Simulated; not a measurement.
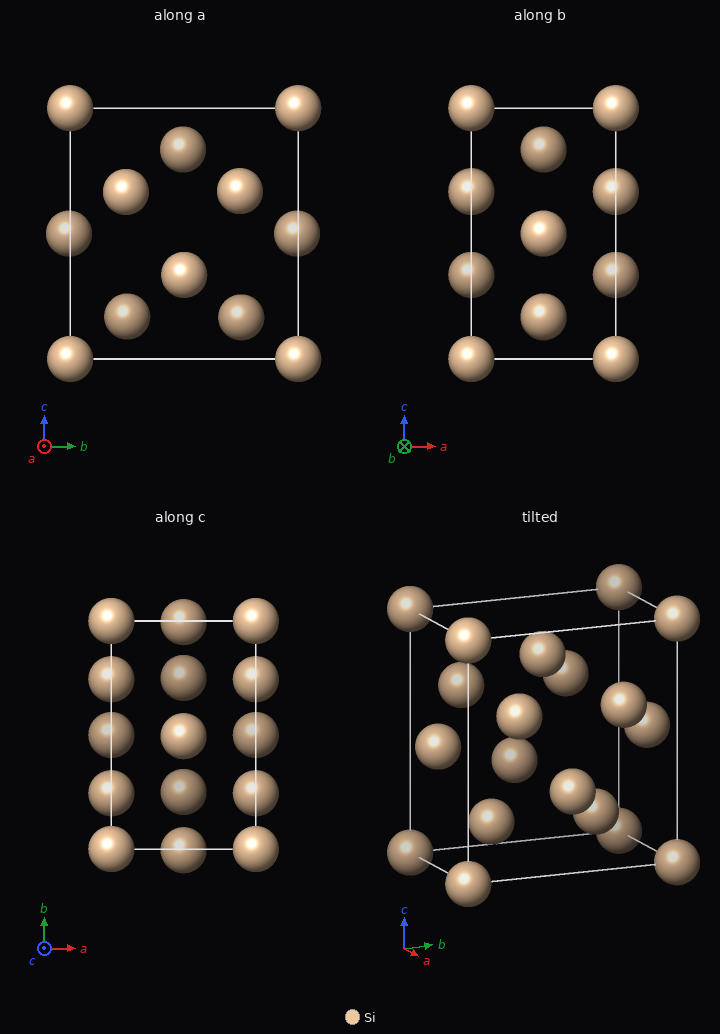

Shown here is a spheres-only view of the crystal, taken along the a axis, along the b axis, along the c axis and slightly off an axis. The lines enclose the unit cell; boundary atoms appear with their images.

Lattice parameters: a = 3.627 Å, b = 5.724 Å, c = 6.295 Å, α = 90.00°, β = 90.00°, γ = 90.00°. Put a along x and b in the xy plane.

> Set out the cell and atoms as a POSCAR file, with free fractional coordinates to two decimals.

```
Si
1.0
     3.627    0.000    0.000
     0.000    5.724    0.000
     0.000    0.000    6.295
Si
8
Direct
  0.00 0.00 0.00
  0.00 0.50 0.34
  0.50 0.49 0.84
  0.50 0.99 0.50
  0.00 0.24 0.67
  0.00 0.74 0.67
  0.50 0.25 0.17
  0.50 0.75 0.17
```

The model was built from a structure type filled with this element by a generator (whether the element takes this form wasn't checked). Earlier steps of the study may have refined or changed the cell and positions. It was run through an electronic-structure code as a DFT input.

Run time: the PBE single point behind this (8 atoms in its input) took 4.1 s of wall time on one thread of Intel Xeon Platinum 8581C (Emerald Rapids), with a peak memory of 0.44 GiB. The host was shared, so the time is rough. The program was a development build.
